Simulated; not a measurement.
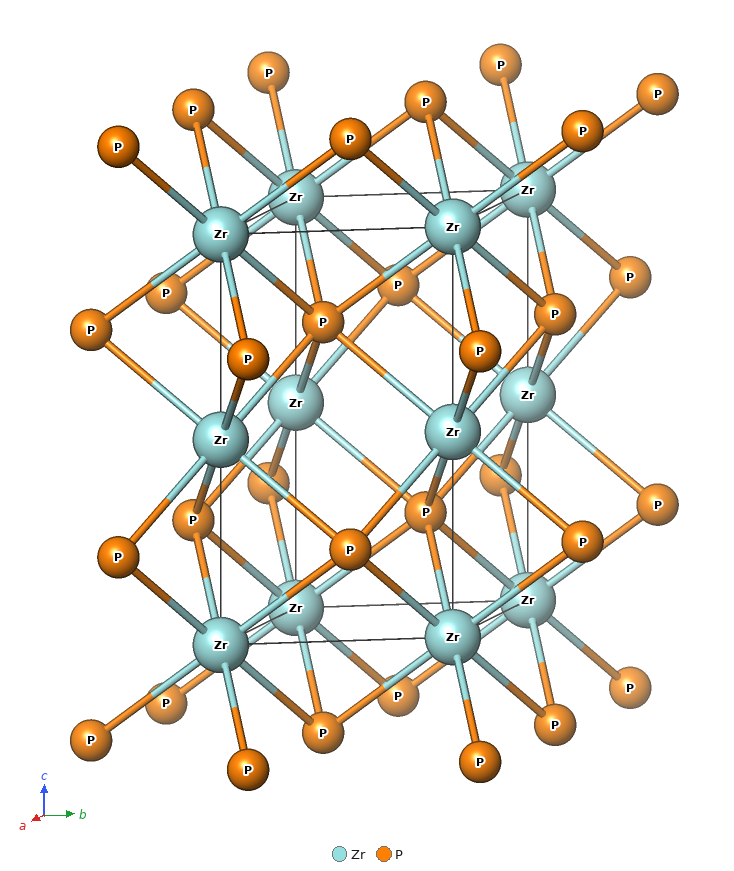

An orthographic ball-and-stick view of the structure, slightly off an axis. The conventional unit cell is outlined; an atom on or near a face, edge or corner is repeated at each equivalent position. Bonded neighbours in the next cells are drawn too.

ZrP, nickel arsenide (NiAs) type, space group P6_3/mmc (No. 194), a = 3.692 Å, b = 3.692 Å, c = 6.488 Å, α = 90.00°, β = 90.00°, γ = 120.00°. Its origin is a structure type filled with these elements by a generator (whether the compound takes this form wasn't checked). Earlier steps of the study, as a rule a relaxation of our own, may have changed the cell and positions, so they can lie some per cent off the listed ones. A calculation with the program used it as input.

This one geometry was computed with an electronic-structure code (DFT, plane waves, PAW) at four levels of theory: r2SCAN, LDA, PBEsol and PBE with spin-orbit coupling.

Which level gives the highest pressure at this volume, and what does that say about its equilibrium volume?

Highest: r2SCAN (0.2 GPa) and PBE with spin-orbit coupling (0.0 GPa), which points to the largest equilibrium volume. Lowest, with the smallest volume: LDA (-6.5 GPa). Levels within 0.5 GPa of each other can't be told apart.

How does the band gap change with the level of theory?

All levels give a metal.

Collect the results in a table.

| level | cutoff (eV) | k-mesh of the run's cell | gap (eV) | pressure (GPa) |
| --- | --- | --- | --- | --- |
| r2SCAN | 500 | 10×10×6 | metal | 0.2 |
| LDA | 420 | 10×10×6 | metal | -6.5 |
| PBEsol | 420 | 10×10×6 | metal | -4.0 |
| PBE with spin-orbit coupling | 420 | 10×10×6 | metal | 0.0 |

Gaps are taken on the k-mesh or band path of each run.

Wall time of the runs with 4 atoms in the input: LDA single point, 3.9 s; PBEsol single point, 4 s; r2SCAN single point, 12 s; PBE single point with spin-orbit coupling, 40 s. They ran on 2 threads of Arm Neoverse V1. Launch command: `dft run input.yaml --threads 2 --pin off --max-ram 2662MiB --backend cpu --events-out ev --progress --plain --runs-dir out`. The times give a sense of scale, and aren't a controlled comparison. The hosts were shared with other jobs. The program was a development build.
